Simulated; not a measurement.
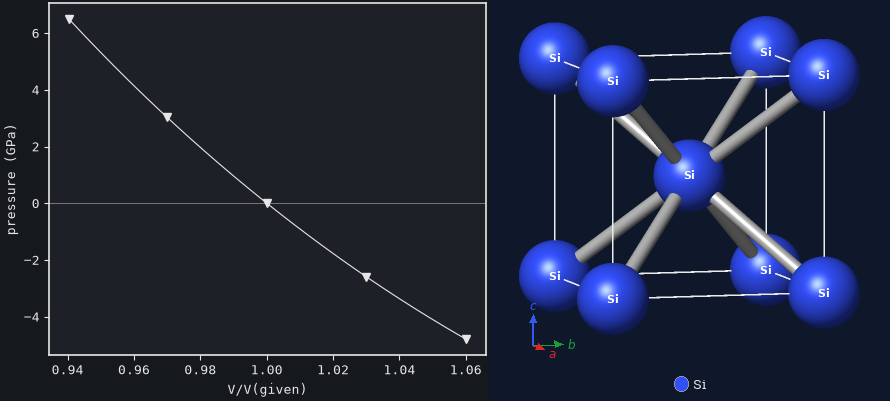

Pressure against V/V(given) for Si, space group Im-3m (No. 229). The conventional cell is drawn beside the plot.

V(given) is 14.65 Å³/atom.

The pressure falls from 6.5 GPa at V/V(given) 0.941 to −4.8 GPa at 1.060, and changes sign near 1.000. The volume at zero pressure from a fit of the pressures is 14.7 Å³/atom. The bulk modulus from that fit is 93.6 GPa.

Calculation: periodic Kohn-Sham DFT of a crystal at fixed atoms, scaled to the stated factor times the given cell; pressure positive in compression. Level: PBE.

- method: frozen-core PAW
- relativity: scalar
- k mesh: 18×18×18
- occupations: Fermi–Dirac
- smearing width: 0.05 eV
- wave cutoff: 420 eV
- PAW set: soft_2

Cell as given: a = 2.670 Å, b = 2.670 Å, c = 2.670 Å, α = 109.47°, β = 109.47°, γ = 109.47°; 1 atom.

Run times: 5 timed runs behind this took 1.8 to 9.5 s of wall time each (median 1.9 s), on one thread of Arm Neoverse V1. The hosts were shared, so the times are rough. The program was a development build.
